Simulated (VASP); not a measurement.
## Band-structure calculation of RbBr

RbBr (2 atoms in the cell), computed with DFT, PBE, plane waves, PAW (VASP 6.6.1).

The structure was built on a prototype by a generator. The geometry comes from this level: r2SCAN (a point of a series of strains). It belongs to a series of runs on one base structure; here: epitaxial_111 strain +5.0%.

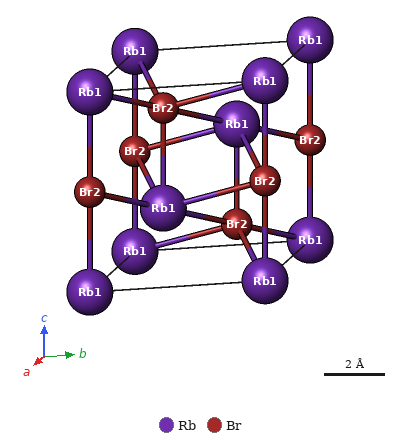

*The structure as given in the input (ball-and-stick view of the cell 3 times as large as that of the calculation, set on its symmetry axes, seen slightly off an axis; atoms are numbered from 1 in the order of the input).*

Near neighbours in the crystal (not all of them lie inside the picture): Rb has 8 Br at 3.46 to 3.72 Å; Br has 8 Rb at 3.46 to 3.72 Å.

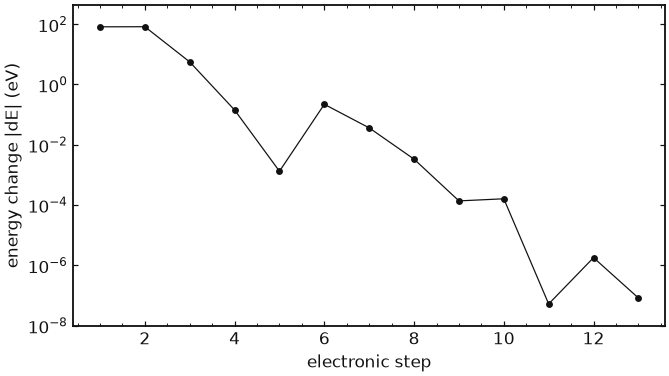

*Convergence of the self-consistent field: energy change |dE| against the electronic step.*

It takes 13 electronic steps. The density is held fixed in the first few steps, and dE rises again when its update begins.

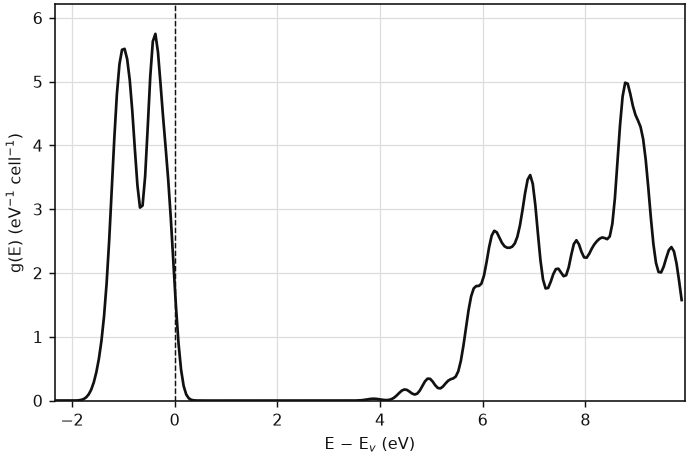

*Density of states (the curve is built from the levels of the k mesh with Gaussians 0.3 eV wide, which also blur the band edges), with energies from the valence-band top.*

There is a gap of 3.88 eV on the k-point mesh. Small ripples come from the finite k-point mesh.

These pictures come from the run below.

## INCAR
```
ENCUT = 520.000000
SIGMA = 0.020000
EDIFF = 1.00e-07
GGA = PE
PREC = Accurate
IBRION = -1
ISIF = 2
ISMEAR = -1
NBANDS = 15
NELM = 120
NSW = 0
LASPH = .TRUE.
LCHARG = .TRUE.
LELF = .TRUE.
LWAVE = .FALSE.
LREAL = .FALSE.
```

## KPOINTS
```
KPOINTS created by Atomic Simulation Environment
0
Gamma
6 6 6
0 0 0
```

## KPOINTS_OPT
```
special points
5
Reciprocal
0.0000000000 0.0000000000 0.0000000000 1
0.0000000000 0.5000000000 0.0000000000 1
0.5000000000 0.5000000000 0.0000000000 1
0.5000000000 0.5000000000 0.5000000000 1
0.0000000000 0.5000000000 0.5000000000 1
```

## POSCAR
```
Rb Br
 1.0000000000000000
     4.2219958348000004   -0.1115015399000000   -0.1115015399000000
    -0.1115015399000000    4.2219958348000004   -0.1115015399000000
    -0.1115015399000000   -0.1115015399000000    4.2219958348000004
 Rb  Br
   1   1
Cartesian
  0.0000000000000000  0.0000000000000000  0.0000000000000000
  1.9994963775000003  1.9994963775000003  1.9994963775000003
```

Launched with:
```bash
mpirun -np 1 vasp_std
```

## OSZICAR
```
N       E                     dE             d eps       ncg     rms          rms(c)
DAV:   1     0.821308767233E+02    0.82131E+02   -0.68198E+03   960   0.925E+02
DAV:   2    -0.490973435596E+00   -0.82622E+02   -0.75426E+02  1324   0.163E+02
DAV:   3    -0.610348825746E+01   -0.56125E+01   -0.55914E+01  1305   0.440E+01
DAV:   4    -0.624574730079E+01   -0.14226E+00   -0.14224E+00  1394   0.674E+00
DAV:   5    -0.624706980337E+01   -0.13225E-02   -0.13225E-02  1391   0.584E-01    0.244E+00
DAV:   6    -0.602670345609E+01    0.22037E+00   -0.19965E-01  1205   0.231E+00    0.161E+00
DAV:   7    -0.599037610167E+01    0.36327E-01   -0.10859E-01  1240   0.180E+00    0.861E-01
DAV:   8    -0.599370470968E+01   -0.33286E-02   -0.14258E-02  1205   0.727E-01    0.148E-01
DAV:   9    -0.599356755776E+01    0.13715E-03   -0.65324E-04  1303   0.137E-01    0.670E-02
DAV:  10    -0.599372866159E+01   -0.16110E-03   -0.26800E-04  1044   0.110E-01    0.146E-02
DAV:  11    -0.599372871377E+01   -0.52178E-07   -0.10127E-05  1333   0.213E-02    0.723E-03
DAV:  12    -0.599373050569E+01   -0.17919E-05   -0.25530E-06  1093   0.113E-02    0.829E-04
DAV:  13    -0.599373058799E+01   -0.82302E-07   -0.82068E-08  1058   0.215E-03
   1 F= -.59937306E+01 E0= -.59937306E+01  d E =-.877125E-12
       N       E                     dE             ncg
DAV:   1     0.472487016007E+03   -0.22774E+04      150
DAV:   2     0.749095372490E+02   -0.39758E+03      238
DAV:   3     0.530138719529E+02   -0.21896E+02      206
DAV:   4     0.525404505343E+02   -0.47342E+00      210
DAV:   5     0.525368995219E+02   -0.35510E-02      213
DAV:   6     0.525367706978E+02   -0.12882E-03      232
DAV:   7     0.525367703052E+02   -0.39262E-06      206
DAV:   8     0.525367703010E+02   -0.41796E-08      159
```

## Parts of OUTCAR
```
k-points           NKPTS =     32   k-points in BZ     NKDIM =     32   number of bands    NBANDS=     15

   NELECT =      16.0000    total number of electrons

   dimension x,y,z NGX =    32 NGY =   32 NGZ =   32
   dimension x,y,z NGXF=    64 NGYF=   64 NGZF=   64

  energy-cutoff  :      520.00
  volume of cell :       75.10
      direct lattice vectors                 reciprocal lattice vectors
     4.221995835 -0.111501540 -0.111501540     0.237194653  0.006434158  0.006434158
    -0.111501540  4.221995835 -0.111501540     0.006434158  0.237194653  0.006434158
    -0.111501540 -0.111501540  4.221995835     0.006434158  0.006434158  0.237194653

 k-points in reciprocal lattice and weights: KPOINTS created by Atomic Simulation Env
   0.00000000  0.00000000  0.00000000       0.005
   0.16666667  0.00000000  0.00000000       0.028
   0.33333333  0.00000000  0.00000000       0.028
   0.50000000  0.00000000  0.00000000       0.014
   0.16666667  0.16666667  0.00000000       0.028
   0.33333333  0.16666667  0.00000000       0.056
   0.50000000  0.16666667 -0.00000000       0.056
  -0.33333333  0.16666667 -0.00000000       0.056
  -0.16666667  0.16666667  0.00000000       0.028
   0.33333333  0.33333333  0.00000000       0.028
   0.50000000  0.33333333  0.00000000       0.056
  -0.33333333  0.33333333  0.00000000       0.028
   0.50000000  0.50000000  0.00000000       0.014
   0.16666667  0.16666667  0.16666667       0.009
   0.33333333  0.16666667  0.16666667       0.028
   0.50000000  0.16666667  0.16666667       0.028
  -0.33333333  0.16666667  0.16666667       0.028
  -0.16666667  0.16666667  0.16666667       0.028
   0.33333333  0.33333333  0.16666667       0.028
   0.50000000  0.33333333  0.16666667       0.056
  -0.33333333  0.33333333  0.16666667       0.056
  -0.16666667  0.33333333  0.16666667       0.056
   0.50000000  0.50000000  0.16666667       0.028
  -0.33333333  0.50000000  0.16666667       0.056
  -0.16666667  0.50000000  0.16666667       0.028
  -0.33333333 -0.33333333  0.16666667       0.028
   0.33333333  0.33333333  0.33333333       0.009
   0.50000000  0.33333333  0.33333333       0.028
  -0.33333333  0.33333333  0.33333333       0.028
   0.50000000  0.50000000  0.33333333       0.028
  -0.33333333  0.50000000  0.33333333       0.028
   0.50000000  0.50000000  0.50000000       0.005

 E-fermi :  -0.5049

 k-point     1 :       0.0000    0.0000    0.0000
  band No.  band energies     occupation
      1     -26.1644      2.00000
      2     -13.4904      2.00000
      3     -10.1699      2.00000
      4     -10.1590      2.00000
      5     -10.1590      2.00000
      6      -1.1520      2.00000
      7      -1.1103      2.00000
      8      -1.1103      2.00000
      9       2.8947      0.00000
     10       4.6921      0.00000
     11       4.6921      0.00000
     12       8.4931      0.00000
     13       8.8169      0.00000
     14       8.8169      0.00000
     15      11.5823      0.00000

 k-point     2 :       0.1667    0.0000    0.0000
  band No.  band energies     occupation
      1     -26.1606      2.00000
      2     -13.4887      2.00000
      3     -10.1939      2.00000
      4     -10.1537      2.00000
      5     -10.1512      2.00000
      6      -1.5674      2.00000
      7      -1.1676      2.00000
      8      -1.1100      2.00000
      9       3.5042      0.00000
     10       4.8931      0.00000
     11       5.2138      0.00000
     12       8.5600      0.00000
     13       8.5910      0.00000
     14       8.9006      0.00000
     15      10.3581      0.00000

 k-point     3 :       0.3333    0.0000    0.0000
  band No.  band energies     occupation
      1     -26.1531      2.00000
      2     -13.4867      2.00000
      3     -10.2542      2.00000
      4     -10.1355      2.00000
      5     -10.1246      2.00000
      6      -2.2440      2.00000
      7      -1.2309      2.00000
      8      -1.1102      2.00000
      9       4.7678      0.00000
     10       5.4468      0.00000
     11       6.1943      0.00000
     12       8.2619      0.00000
     13       8.7146      0.00000
     14       8.7694      0.00000
     15       9.2534      0.00000

 k-point     4 :       0.5000    0.0000    0.0000
  band No.  band energies     occupation
      1     -26.1493      2.00000
      2     -13.4864      2.00000
      3     -10.2819      2.00000
      4     -10.1276      2.00000
      5     -10.1096      2.00000
      6      -2.5249      2.00000
      7      -1.2626      2.00000
      8      -1.1109      2.00000
      9       5.8032      0.00000
     10       5.9287      0.00000
     11       6.2615      0.00000
     12       7.7260      0.00000
     13       8.3885      0.00000
     14       8.9049      0.00000
     15       9.5756      0.00000

 k-point     5 :       0.1667    0.1667    0.0000
  band No.  band energies     occupation
      1     -26.1569      2.00000
      2     -13.4865      2.00000
      3     -10.2255      2.00000
      4     -10.1578      2.00000
      5     -10.1291      2.00000
      6      -1.7013      2.00000
      7      -1.3938      2.00000
      8      -1.1468      2.00000
      9       3.9810      0.00000
     10       5.2630      0.00000
     11       5.5955      0.00000
     12       8.2115      0.00000
     13       8.5348      0.00000
     14       9.2363      0.00000
     15      10.3446      0.00000

 [... the levels of 26 k-points are left out ...]

 k-point    32 :       0.5000    0.5000    0.5000
  band No.  band energies     occupation
      1     -26.1222      2.00000
      2     -13.2577      2.00000
      3     -10.3609      2.00000
      4     -10.3609      2.00000
      5     -10.3004      2.00000
      6      -2.1607      2.00000
      7      -2.1607      2.00000
      8      -2.1550      2.00000
      9       6.8094      0.00000
     10       6.8094      0.00000
     11       7.5741      0.00000
     12       7.8561      0.00000
     13       7.8561      0.00000
     14       8.5843      0.00000
     15      10.7537      0.00000

  Total       -0.0085918     -0.0085918     -0.0085918      0.1607809      0.1607809      0.1607809
  in kB       -0.1833029     -0.1833029     -0.1833029      3.4301828      3.4301828      3.4301828
  external PRESSURE =      -0.1833029 kB  Pullay stress =       0.0000000 kB

 POSITION                                       TOTAL-FORCE (eV/Angst)
 -----------------------------------------------------------------------------------
      0.00000      0.00000      0.00000         0.000000     -0.000000      0.000000
      1.99950      1.99950      1.99950        -0.000000      0.000000      0.000000
 -----------------------------------------------------------------------------------
    total drift:                                0.000000      0.000000     -0.000000

  FREE ENERGIE OF THE ION-ELECTRON SYSTEM (eV)
  ---------------------------------------------------
  free  energy   TOTEN  =        -5.9937305880 eV

  energy  without entropy=       -5.9937305880  energy(sigma->0) =       -5.99373059
```

## Key numbers

| quantity | value |
| --- | --- |
| outcome | converged |
| space group (tolerance 0.01 Å) | R-3m (166) |
| electrons treated | 16 |
| free energy | −5.9937 eV |
| Fermi energy | −0.505 eV |
| band gap | 3.88 eV |
| pressure | −0.02 GPa |
| largest force (length of the vector) | under 0.001 eV/Å |
| hardware | 1 CPU thread, shared host |
| wall time | 10 s |
| peak memory | 0.19 GiB |

Hardware used: one MPI rank of Intel Xeon 6975P-C. The machine was shared with other jobs.
